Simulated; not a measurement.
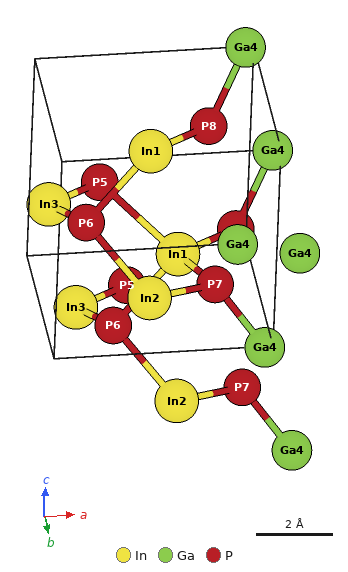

Solid In3GaP4 (a generated structure, set up in P1) (coarse preliminary run), before the relaxation. A ball-and-stick model of the cell of the calculation, repeated 1 × 2 × 1 with one cell outlined, seen from a free direction.

Level of theory: DFT PBE, scalar-relativistic, plane waves, PAW.

Input
```yaml
crystal:
  lattice:
    - [5.8392289058, -0.0109435907, 0.1056533369]
    - [-0.0109435907, 5.7496617668, -0.0915838076]
    - [0.1056533369, -0.0915838076, 5.8192671716]
  atoms:
    - { symbol: In, position: [0.543177863, 0.0333979838, 0.5133864504] }
    - { symbol: In, position: [0.4986524661, 0.4930927753, 0.0114487923] }
    - { symbol: In, position: [0.0184871271, 0.504027051, 0.5231522539] }
    - { symbol: Ga, position: [-0.0381138828, 0.0042225112, -0.0023116486] }
    - { symbol: P, position: [0.215564645, 0.7271882614, 0.7396229376] }
    - { symbol: P, position: [0.232088112, 0.2301829281, 0.2740613559] }
    - { symbol: P, position: [0.7566233629, 0.7683183134, 0.2072141433] }
    - { symbol: P, position: [0.7735203067, 0.2395701758, 0.7334257151] }
basis:
  ecutwfc: 420
kpoints:
  mp_grid: { grid: [2, 2, 2] }
hamiltonian:
  xc: pbe
scf:
  occupations: { method: gaussian, width: 0.1 }
  lower_state_search: "off"
output:
  forces: true
  stress: true
  eigenvalues: true
relax:
  adjacent_minimum: "off"
  f_tol: 0.025
  max_steps: 60
  cell: { stress_tol: 0.25 }
```

Launched with:
```bash
dft run input.yaml --threads 4 --pin off --max-ram 8192MiB --backend cpu --events-out ev --progress --plain --runs-dir out
```

Predict the outcome.

Answer. The largest move relative to the cell is that of In1, 0.33 Å along [−3 −2 −1]. By element the largest moves are In 0.33 Å, P 0.27 Å, Ga 0.22 Å. The volume changes by +2.4 %, with a 5.840 → 5.848 Å (+0.1 %), b 5.750 → 5.847 Å (+1.7 %), c 5.821 → 5.847 Å (+0.5 %), α 91.8° → 90.0°, β 87.9° → 90.0°, γ 90.2° → 90.0°. Some distances before and after: In3–P5 2.133 → 2.571 Å, In1–P8 2.207 → 2.571 Å, In1–P5 2.904 → 2.571 Å, Ga4–P7 2.180 → 2.420 Å. Among the angles between lasting bonds that change: P5–In1–P6 93.6° → 107.2°, In1–P6–Ga4 124.1° → 111.8°, P5–In1–P8 117.5° → 107.2°. The space group (tolerance 0.01 Å) goes from P1 (No. 1) to P-43m (No. 215). The energy falls by 2.858 eV per cell of the calculation in 5 accepted moves (6 points after the start). The largest force component goes from 4.6 to 0.00085 eV/Å. Pressure: 7.01 GPa at the start and 0.01 GPa at the end. At 1 point the geometry stayed and the basis and grid were re-selected for the new cell (energy shift of 1.3 meV per cell of the calculation at most each time). The run took 8.4 s on 4 threads of Arm Neoverse V2, on a shared host, peak memory 0.58 GiB.

History of the run:

```tsv
step	E − E(0), meV/atom	largest force component, eV/Å	pressure, GPa	volume, Å³/atom	note
0	0.00	4.6007	7.01	24.408	
1	-288.97	1.3081	1.90	24.643	
2	-342.63	0.2803	0.88	24.653	
3	-356.87	0.0440	-0.26	25.107	
4	-357.03	0.0413	0.03	24.980	
5	-357.12	0.0009	0.02	24.991	
6	-357.29	0.0008	0.01	24.991	same geometry, new basis
```

The structure at the end:

```xyz
8
Lattice="5.8476 0.0000 0.0002 0.0000 5.8470 -0.0002 0.0002 -0.0001 5.8475" Properties=species:S:1:pos:R:3 pbc="T T T"
In    2.9239    0.0000    2.9239
In    2.9237    2.9235    0.0001
In    0.0002    2.9235    2.9236
Ga    5.8476   -0.0001    5.8476
P     1.3975    4.4497    4.4502
P     1.3974    1.3970    1.3973
P     4.4503    4.4498    1.3973
P     4.4505    1.3972    4.4502
```

After the run, drawn alike:

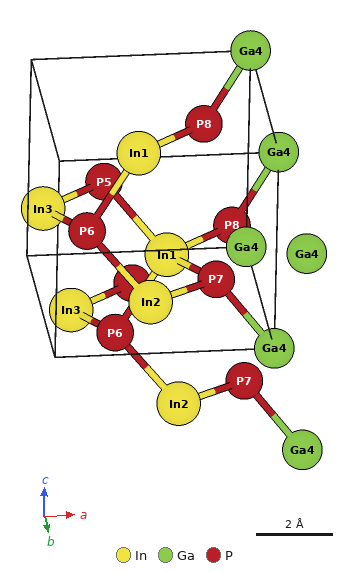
